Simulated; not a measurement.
## Energy of Ag along an even scaling of the cell

System: Ag (Pm-3m, 1 atom in the cell).
Method: DFT, RPBE, plane waves (420 eV) with PAW, scalar-relativistic, no spin polarisation.

The 5 runs differ only in the geometry, by an even scaling of the cell at fixed fractional positions.

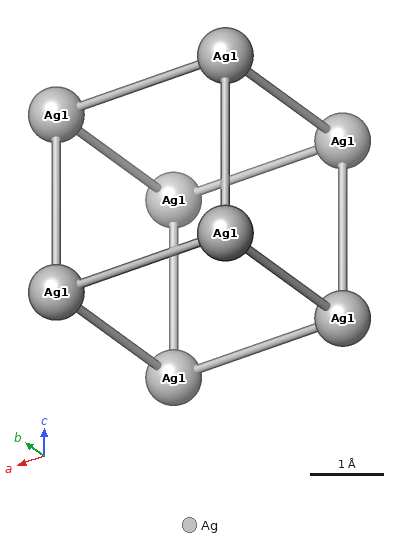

Figure 1. The structure of run 3 (ball-and-stick view of the cell of the calculation, seen at an oblique angle; atoms are numbered from 1 in the order of the input).

### Input of run 3
```yaml
crystal:
  lattice:
    - [2.8371514526, 0.0, 0.0]
    - [0.0, 2.8371514526, 0.0]
    - [0.0, 0.0, 2.8371514526]
  atoms:
    - { symbol: Ag, position: [0.0, 0.0, 0.0] }
hamiltonian:
  xc: rpbe
  pseudopotentials:
    kind: paw
    paw:
      Ag: "pseudopotentials/Ag.paw"
basis:
  ecutwfc: 420
  fft_grid_basis: typed
kpoints:
  mp_grid: { grid: [13, 13, 13], shift: [0, 0, 0] }
magnetization:
  spin_polarized: false
scf:
  occupations: { method: fermi_dirac, width: 0.1 }
  lower_state_search: "off"
output:
  stress: true
```

Run 2 differs from it as follows:
```diff
-    - [2.8371514526, 0.0, 0.0]
-    - [0.0, 2.8371514526, 0.0]
-    - [0.0, 0.0, 2.8371514526]
+    - [2.7235416171, 0.0, 0.0]
+    - [0.0, 2.7235416171, 0.0]
+    - [0.0, 0.0, 2.7235416171]
```

### Results, with one run withheld

```csv
run,volume per atom (Å³),"free energy per atom, from the lowest run given (meV)",pressure (GPa)
1,19.324,62.32,9.69
2,20.202,?,?
3,22.837,0.00,−1.92
4,23.716,14.50,−3.30
5,24.594,35.53,−4.32
```

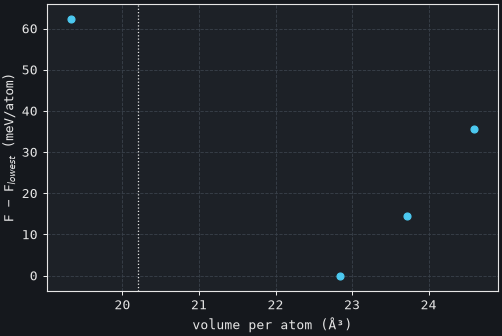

Figure 2. Free energy per atom of the runs given; the dotted line marks run 2.

Estimate the energy of run 2 from the others.

A quadratic polynomial in V^(−2/3) (the Birch–Murnaghan form), fitted to the 4 runs given, misses them by at most 0.39 meV per atom. With x = V^(−2/3) − 0.12562 Å⁻², it reads F = −2.9404 − 1604.2 x + 4.9287e+05 x² (meV per atom). At run 2 it gives 23.98 meV per atom, and the run itself gives 21.16. The slope of the fit gives a pressure −dF/dV of 5.32 GPa there, and the run prints 5.51 GPa. The two needn't agree exactly: the fit is approximate, and the printed stress carries an error of its own. The fit has its minimum at 22.031 Å³ per atom, where V d²F/dV² gives 51.6 GPa: the bulk modulus at this level, since symmetry fixes the shape and the positions.

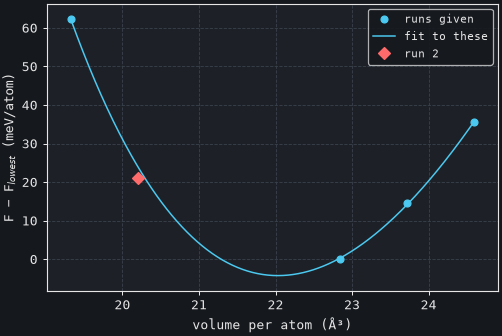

Figure 3. The fit and the withheld run.

### Output, shortened to warnings, some set-up lines, iterations and results (run 2)
```
Basis set: ecut = 420 eV, 389 PW (Γ)
Symmetry: 48 space group operations
k-points: 84 of 2197
Initial density: superposition of atomic densities (neutral atoms: chi_scale 0, normalization atom), corrected by the library's trained network
[...]
SCF iter   1: F=—  HF=-7598.220047 eV  |F-HF|=—  |Δ(HF+E_count)|=         —  Δρ=4.51e-3  dr2=3.30e-3  ethr=1.77e-3  ⟨swp⟩=4.9  Hψ=5874  notcnv=0
SCF iter   2: F=—  HF=-7598.219539 eV  |F-HF|=—  |Δ(HF+E_count)|=   5.08e-4  Δρ=1.56e-3  dr2=2.46e-4  ethr=1.74e-5  ⟨swp⟩=2.0  Hψ=2274  notcnv=0
SCF iter   3: F=—  HF=-7598.219595 eV  |F-HF|=—  |Δ(HF+E_count)|=   5.65e-5  Δρ=5.37e-4  dr2=1.88e-5  ethr=1.30e-6  ⟨swp⟩=2.3  Hψ=1511  notcnv=0
SCF iter   4: F=—  HF=-7598.219621 eV  |F-HF|=—  |Δ(HF+E_count)|=   2.57e-5  Δρ=2.64e-5  dr2=1.23e-7  ethr=9.92e-8  ⟨swp⟩=2.5  Hψ=1804  notcnv=0
SCF iter   5: F=-7598.219621 eV  HF=-7598.219621 eV  |F-HF|=9.25e-10  |Δ(HF+E_count)|=   2.00e-7  Δρ=4.40e-6  dr2=2.75e-9  ethr=6.50e-10  ⟨swp⟩=2.1  Hψ=1638  notcnv=0
SCF iter   6: F=-7598.219621 eV  HF=-7598.219621 eV  |F-HF|=7.28e-12  |Δ(HF+E_count)|=  4.05e-10  Δρ=1.74e-7  dr2=4.22e-12  ethr=1.45e-11  ⟨swp⟩=1.8  Hψ=3282  notcnv=0
SCF 1 converged in 6 iterations: F = -7598.219621 eV  dr2 = 4.22e-12
SCF converged after 6 iterations
Free energy (F): -7598.219621 eV
Harris-Foulkes:  -7598.219621 eV  (|F-HF|=7.28e-12)
Internal energy: -7598.209265 eV  (E = F + TS)
E sigma→0 (E₀):  -7598.214443 eV
Entropy (-TS):   -0.010356 eV (-10.356 meV/atom)
Fermi energy:    13.953083 eV
--- Per-component energies (eV) ---
  E_band       = -293.816915
  E_kinetic    = 527.697298
  E_local      = -2549.895970  (includes V_loc(G=0)·N_el)
  E_nonlocal   = 79.283389
  E_hartree    = 1147.739013
  E_xc         = -184.797866
  E_vxc        = -234.319579  (∫ρ·V_xc dr)
  E_paw        = -3910.429073  (= ΣΔE_a)
  E_vpaw       = -412.060292  (= ΣTr[D̂ρ^β])
  E_aug_tail   = 0.000323  (compensation charges beyond the density's cutoff)
  E_ewald      = -2707.695745
  E_core_change = -0.110634  (= ΣΔE_core)
  E_smearing   = -0.010356  (= −TS)
  E_closure    = -0.000000  (closes the sum)
  Σ components = -7598.219621   (vs F -7598.219621, Δ=0.00e0)
--- Stress (GPa, compression-positive) ---
        5.510106      -0.000000       0.000000
       -0.000000       5.510106       0.000000
       -0.000000       0.000000       5.510106
  P = ⅓ Tr σ = 5.5101 GPa (55.101 kbar)
```

Timing: 5 timed runs behind this (RPBE equation of state) needed 0.83 to 0.85 s of wall time each (median 0.84 s), on 2 threads of Arm Neoverse V1. The hosts were shared, so the times are rough. The program was a development build.
